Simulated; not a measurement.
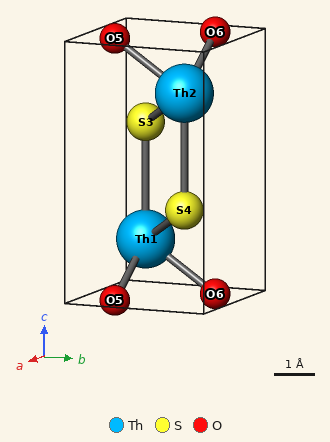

The structure as given in the input (ball-and-stick view of the cell of the calculation, seen slightly off an axis; atoms are numbered from 1 in the order of the input).

## Two runs on ThSO

System: ThSO (P4/nmm, 6 atoms in the cell).
Method of run A: DFT with r2SCAN, PAW plane waves, no spin polarisation.

The structure is a generated one, with these elements put on the sites of a known structure type; it need not be a known phase. Text and figures count atoms from 1; the logs count them from 0 in places.

Input, run A:
```yaml
crystal:
  lattice:
    - [3.887328, 0.0, 0.0]
    - [0.0, 3.887328, 0.0]
    - [0.0, 0.0, 6.792181]
  atoms:
    - { symbol: Th, position: [0.25, 0.25, 0.18955] }
    - { symbol: Th, position: [0.75, 0.75, 0.81045] }
    - { symbol: S, position: [0.25, 0.25, 0.6367] }
    - { symbol: S, position: [0.75, 0.75, 0.3633] }
    - { symbol: O, position: [0.75, 0.25, 0.0] }
    - { symbol: O, position: [0.25, 0.75, 0.0] }
  symmetry: { tolerance: 0.0003 }
kpoints:
  mp_grid: { grid: [5, 5, 3], shift: [0, 0, 0] }
magnetization:
  spin_polarized: false
scf:
  occupations: { method: fermi_dirac }
hamiltonian:
  pseudopotentials: { kind: paw }
  xc: r2scan
basis:
  ecutwfc: 500
output:
  forces: true
  stress: true
  eigenvalues: true
```

Command:
```bash
dft run input.yaml --threads 1 --pin off --max-ram 2560MiB --backend cpu --events-out ev --progress --plain --runs-dir out
```

Hardware: 1 thread of Intel Xeon @ 2.90GHz (Ice Lake), 64 GiB of memory available, shared host.

Output, shortened to warnings, some set-up lines, iterations and results (run A):
```
Basis set: ecut = 500 eV, 2585 PW (Γ), exchange–correlation on 120×120×200 points (64 copies of the dense FFT grid, shifted against one another)
Symmetry: 16 space group operations
k-points: 12 of 75
Initial density: superposition of atomic densities (neutral atoms: chi_scale 0, normalization atom), corrected by the library's trained network
[...]
SCF iter   1: F=—  HF=-29452.370256 eV  |F-HF|=—  |Δ(HF+E_count)|=         —  Δρ=1.23e-2  dr2=2.06e-1  dr2_τ=2.26e-1  ethr=1.77e-3  ⟨swp⟩=6.2  Hψ=1659  notcnv=0
SCF iter   2: F=—  HF=-29452.549669 eV  |F-HF|=—  |Δ(HF+E_count)|=   1.79e-1  Δρ=5.39e-3  dr2=1.99e-2  dr2_τ=5.14e-3  ethr=4.29e-4  ⟨swp⟩=3.6  Hψ=837  notcnv=0  defer=3
SCF iter   3: F=—  HF=-29452.550283 eV  |F-HF|=—  |Δ(HF+E_count)|=   6.14e-4  Δρ=2.16e-3  dr2=2.60e-3  dr2_τ=3.10e-4  ethr=4.14e-5  ⟨swp⟩=3.1  Hψ=709  notcnv=0  defer=3
SCF iter   4: F=—  HF=-29452.551091 eV  |F-HF|=—  |Δ(HF+E_count)|=   8.08e-4  Δρ=5.72e-4  dr2=1.67e-4  dr2_τ=2.82e-5  ethr=5.41e-6  ⟨swp⟩=2.0  Hψ=556  notcnv=0  defer=3
SCF iter   5: F=—  HF=-29452.551173 eV  |F-HF|=—  |Δ(HF+E_count)|=   8.25e-5  Δρ=1.11e-4  dr2=9.06e-6  dr2_τ=6.05e-7  ethr=3.48e-7  ⟨swp⟩=2.1  Hψ=601  notcnv=0  defer=3
SCF iter   6: F=—  HF=-29452.551179 eV  |F-HF|=—  |Δ(HF+E_count)|=   5.83e-6  Δρ=2.41e-5  dr2=6.19e-7  dr2_τ=5.39e-8  ethr=1.89e-8  ⟨swp⟩=2.0  Hψ=645  notcnv=0  defer=3
SCF iter   7: F=-29452.551179 eV  HF=-29452.551179 eV  |F-HF|=7.10e-9  |Δ(HF+E_count)|=   1.80e-8  Δρ=3.51e-6  dr2=1.25e-8  dr2_τ=9.73e-10  ethr=2.08e-10  ⟨swp⟩=10.7  Hψ=1943 …
SCF 1 converged in 7 iterations: F = -29452.551179 eV  dr2 = 1.25e-8
SCF converged after 7 iterations
Free energy (F): -29452.551179 eV
Harris-Foulkes:  -29452.551179 eV  (|F-HF|=7.10e-9)
Internal energy: -29452.551125 eV  (E = F + TS)
E sigma→0 (E₀):  -29452.551152 eV
Entropy (-TS):   -0.000055 eV (-0.009 meV/atom)
Fermi energy:    13.667547 eV
--- Per-component energies (eV) ---
  E_band       = 48.699492
  E_kinetic    = 1034.400651
  E_local      = -1803.472138  (includes V_loc(G=0)·N_el)
  E_nonlocal   = 463.586482
  E_hartree    = 642.022326
  E_xc         = -1085.246888
  E_vxc        = -802.169790  (∫ρ·V_xc dr)
  E_paw        = -25689.064866  (= ΣΔE_a)
  E_vpaw       = -169.224624  (= ΣTr[D̂ρ^β])
  E_aug_tail   = 0.002111  (compensation charges beyond the density's cutoff)
  E_vtau       = 41.530827  (kinetic-family band-sum trace: ∫τ·v_τ [+ j·A + Jᵃ·Aᵃ] dr)
  E_ewald      = -3014.790986
  E_core_change = 0.012183  (= ΣΔE_core)
  E_smearing   = -0.000055  (= −TS)
  E_closure    = -0.000000  (closes the sum)
  Σ components = -29452.551179   (vs F -29452.551179, Δ=0.00e0)
--- Forces (eV/Å), atoms counted from 1 ---
  atom   1  Th     0.00000000     0.00000000     2.34137942
  atom   2  Th     0.00000000     0.00000000    -2.34137942
  atom   3  S      0.00000000     0.00000000     0.25367680
  atom   4  S      0.00000000     0.00000000    -0.25367680
  atom   5  O      0.00000000     0.00000000    -0.00000000
  atom   6  O      0.00000000     0.00000000     0.00000000
  max |Σ_I F_I| component: 3.89e-16 eV/Å
--- Stress (GPa, compression-positive) ---
       11.111868       0.000000       0.000000
        0.000000      11.111868       0.000000
        0.000000       0.000000       8.011331
  P = ⅓ Tr σ = 10.0784 GPa (100.784 kbar)
```

The input of run B differs as follows (lines with − go, lines with + come):
```diff
-  mp_grid: { grid: [5, 5, 3], shift: [0, 0, 0] }
+  mp_grid: { grid: [5, 5, 3], shift: [0.5, 0.5, 0.5] }
-  xc: r2scan
+  xc: lda
```

What does this change do to the results?

The total energies belong to different methods, so their difference says nothing on which is more stable or more accurate. The pressure goes from 10.08 to 1.75 GPa. The largest force goes from 2.341 to 1.806 eV/Å. The functional changes from r2SCAN to LDA. The number of SCF iterations is the same. On the same kind of shared host run B took about 0.46 times as long.

Output, shortened to warnings, some set-up lines, iterations and results (run B):
```
Basis set: ecut = 500 eV, 2585 PW (Γ)
Symmetry: 16 space group operations
k-points: 12 of 75
Initial density: superposition of atomic densities (neutral atoms: chi_scale 0, normalization atom), corrected by the library's trained network
[...]
SCF iter   1: F=—  HF=-28608.135062 eV  |F-HF|=—  |Δ(HF+E_count)|=         —  Δρ=1.09e-2  dr2=1.14e-1  ethr=1.77e-3  ⟨swp⟩=4.9  Hψ=1571  notcnv=0
SCF iter   2: F=—  HF=-28608.112918 eV  |F-HF|=—  |Δ(HF+E_count)|=   2.21e-2  Δρ=4.41e-3  dr2=1.16e-2  ethr=2.38e-4  ⟨swp⟩=3.2  Hψ=827  notcnv=0
SCF iter   3: F=—  HF=-28608.111318 eV  |F-HF|=—  |Δ(HF+E_count)|=   1.60e-3  Δρ=2.12e-3  dr2=2.39e-3  ethr=2.42e-5  ⟨swp⟩=2.0  Hψ=507  notcnv=0
SCF iter   4: F=—  HF=-28608.111203 eV  |F-HF|=—  |Δ(HF+E_count)|=   1.15e-4  Δρ=9.35e-4  dr2=6.91e-4  ethr=4.98e-6  ⟨swp⟩=1.2  Hψ=398  notcnv=0
SCF iter   5: F=—  HF=-28608.111130 eV  |F-HF|=—  |Δ(HF+E_count)|=   7.27e-5  Δρ=1.95e-4  dr2=2.98e-5  ethr=1.44e-6  ⟨swp⟩=2.1  Hψ=442  notcnv=0
SCF iter   6: F=—  HF=-28608.111133 eV  |F-HF|=—  |Δ(HF+E_count)|=   2.64e-6  Δρ=2.36e-5  dr2=6.41e-7  ethr=6.21e-8  ⟨swp⟩=2.5  Hψ=543  notcnv=0
SCF iter   7: F=-28608.111133 eV  HF=-28608.111133 eV  |F-HF|=1.24e-9  |Δ(HF+E_count)|=   1.84e-8  Δρ=2.62e-6  dr2=9.17e-9  ethr=2.08e-10  ⟨swp⟩=9.4  Hψ=1841  notcnv=0
SCF 1 converged in 7 iterations: F = -28608.111133 eV  dr2 = 9.17e-9
SCF converged after 7 iterations
Free energy (F): -28608.111133 eV
Harris-Foulkes:  -28608.111133 eV  (|F-HF|=1.24e-9)
Internal energy: -28608.111024 eV  (E = F + TS)
E sigma→0 (E₀):  -28608.111078 eV
Entropy (-TS):   -0.000109 eV (-0.018 meV/atom)
Fermi energy:    13.417294 eV
--- Per-component energies (eV) ---
  E_band       = 62.465166
  E_kinetic    = 1028.554365
  E_local      = -1813.162362  (includes V_loc(G=0)·N_el)
  E_nonlocal   = 481.646516
  E_hartree    = 638.831271
  E_xc         = -1117.777495
  E_vxc        = -729.346492  (∫ρ·V_xc dr)
  E_paw        = -24812.396430  (= ΣΔE_a)
  E_vpaw       = -182.893610  (= ΣTr[D̂ρ^β])
  E_aug_tail   = 0.002102  (compensation charges beyond the density's cutoff)
  E_ewald      = -3014.790986
  E_core_change = 0.981996  (= ΣΔE_core)
  E_smearing   = -0.000109  (= −TS)
  E_closure    = 0.000000  (closes the sum)
  Σ components = -28608.111133   (vs F -28608.111133, Δ=0.00e0)
--- Forces (eV/Å), atoms counted from 1 ---
  atom   1  Th     0.00000000     0.00000000     1.80551491
  atom   2  Th     0.00000000     0.00000000    -1.80551491
  atom   3  S      0.00000000     0.00000000     0.21328170
  atom   4  S      0.00000000     0.00000000    -0.21328170
  atom   5  O      0.00000000     0.00000000     0.00000000
  atom   6  O      0.00000000     0.00000000    -0.00000000
  max |Σ_I F_I| component: 8.33e-17 eV/Å
--- Stress (GPa, compression-positive) ---
        2.537836       0.000000       0.000000
        0.000000       2.537836       0.000000
        0.000000       0.000000       0.166206
  P = ⅓ Tr σ = 1.7473 GPa (17.473 kbar)
```

The two runs side by side:

```csv
quantity,run A,run B
outcome,converged,converged
free energy per atom (eV),−4908.7585,−4768.0185
pressure (GPa),10.08,1.75
largest force (eV/Å),2.341,1.806
SCF iterations,7,7
irreducible k-points,12,12
plane waves at Γ,2585,2585
wall time (shared host),6 s,2.7 s
```

For both runs: Spin–orbit coupling is left out, which matters for Th. For run A: The cell is under a pressure of 10.1 GPa at this level, so it is not at its volume of zero pressure.
